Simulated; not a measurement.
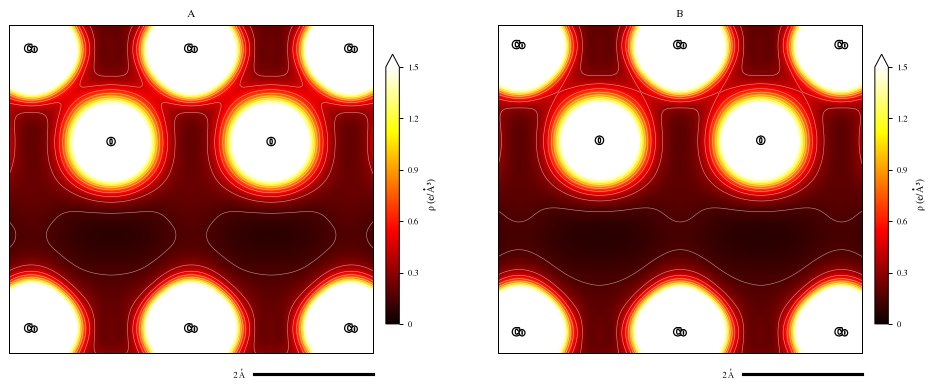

CoO. The valence electron density of two cells that differ in size and shape, on the (110) plane of each (indices in the axes of the calculation cell), at one length scale and on one colour scale; one has 8.5 and the other 9.1 Å³ an atom.

Space group P-6m2; a generated structure, not necessarily the stable one; spin-polarised.

These are results of Kohn-Sham DFT of a periodic cell, r2SCAN, built-in PAW, not measurements.

In a PAW calculation such maps are meaningful between the atoms, not at the nuclei.

**Which is the denser cell? Describe the effect of the change.**

Panel A is the smaller cell, by 6 % in volume. From the larger cell to the smaller, Co–O goes from 2.10 to 2.06 Å, and the density at its midpoint from 0.45 to 0.49 e/Å³; the pressure goes from 5.0 to 20 GPa.

Of two timed runs behind this (r2SCAN cell relaxation; inputs of 2 atoms), the shorter took 54 s of wall time and the longer 79 s, on 2 threads of Arm Neoverse V2. The hosts were shared, so the times are rough. The program was a development build.
